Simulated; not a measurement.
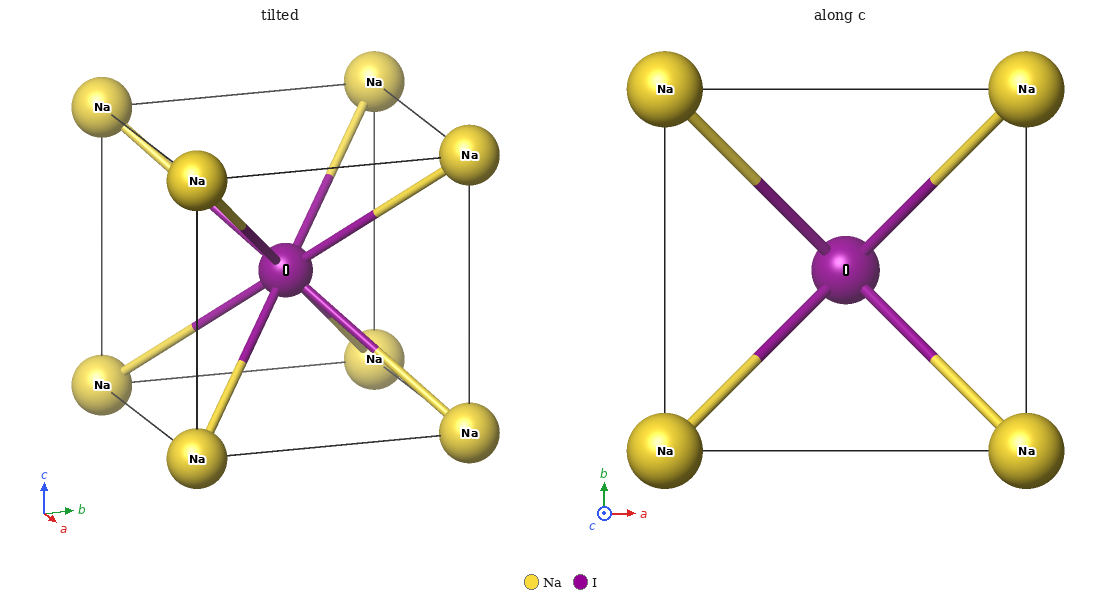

The image is a ball-and-stick drawing of a crystal, viewed slightly off an axis and along the c axis. The frame is the conventional unit cell; atoms at its boundary are shown with their periodic copies.

NaI, space group Pm-3m (No. 221), a = 4.04 Å, b = 4.04 Å, c = 4.04 Å, α = 90.00°, β = 90.00°, γ = 90.00°.

Results below were computed with G0W0 on PBE, plane waves, PAW; the settings were wavefunction cutoff 420 eV, k-grid 4×4×4, no spin polarisation.

> Is the electronic structure metallic or gapped?

A semiconductor with a GW gap of 4.00 eV on the k-mesh; by the Kohn–Sham levels that the GW step starts from, with a gap of 2.29 eV, indirect; the smallest direct gap is 2.78 eV.

Provenance: a structure type filled with these elements by a generator (whether the compound takes this form wasn't checked). Earlier steps of the study may have refined or changed the cell and positions. A calculation with the program used it as input.

Run time: the run behind this (2 atoms in its input) took 30 s (wall time) on 2 threads of Intel Xeon 6975P-C (Granite Rapids), with a peak memory of 0.67 GiB. The host was shared with other jobs. The program was a development build.
